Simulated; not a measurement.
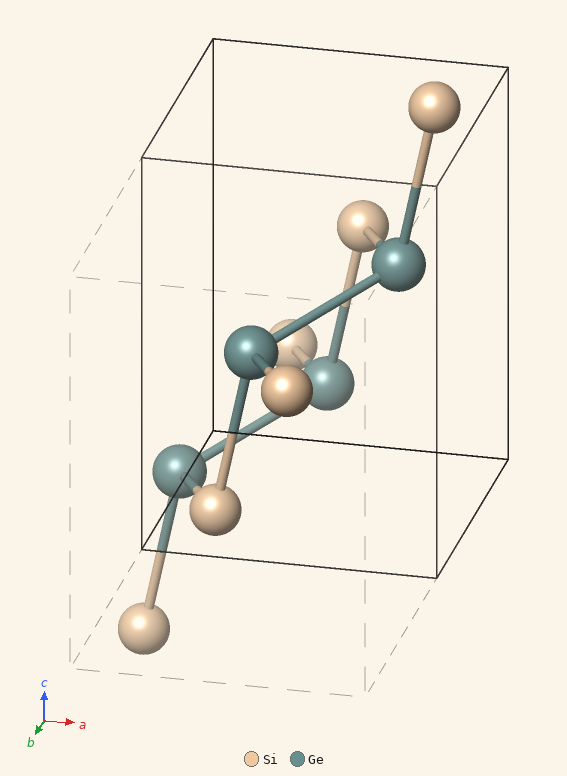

This ball-and-stick model is shown from a general direction. Shown are 1×2×1 repeats of the simulation cell, one of them outlined in solid lines.

The calculation's input:
```yaml
crystal:
  lattice:
    - [3.9252813494, 0.0, 0.0]
    - [0.0, 3.930588623, 0.0]
    - [0.0, 0.0, 5.5368564565]
  atoms:
    - { symbol: Si, position: [0.75, 0.0, 0.8799877307] }
    - { symbol: Si, position: [0.25, 0.0, 0.1200122693] }
    - { symbol: Ge, position: [0.25, 0.5, 0.3693836834] }
    - { symbol: Ge, position: [0.75, 0.5, 0.6306163166] }
kpoints:
  mp_grid: { grid: [4, 4, 2] }
hamiltonian:
  xc: lda
scf:
  occupations: { method: fixed }
gw:
  n_empty_bands: 321
  ecut_chi: 140
  qp_bands: [v2, c2]
  qp_kpoints: band_edges
  screening: { model: contour_deformation }
```
Run as:
```sh
dft run input.yaml --threads 2 --pin off --max-ram 3686MiB --backend cpu --events-out ev --progress --plain --runs-dir out
```

Electronic-structure method: G0W0 on LDA, plane waves, PAW. Parameters: a 420 eV plane-wave basis, 4×4×2 k-points, no spin polarisation.

Question: Is it conducting or gapped at this level?

Answer: A semiconductor with a GW gap of 0.72 eV on the k-mesh; by the Kohn–Sham levels that the GW step starts from, with a gap of 0.22 eV, indirect; the smallest direct gap is 0.47 eV.

Origin of the cell: a structure type filled with these elements by a generator (whether the compound takes this form wasn't checked). Earlier steps of the study may have refined or changed the cell and positions. The program was used for an electronic-structure calculation on it.

The run behind this (4 atoms in its input) needed 2.9 min of wall time on 2 threads of Arm Neoverse V1, with a peak memory of 0.8 GiB. The host was shared with other jobs. The program was a development build.
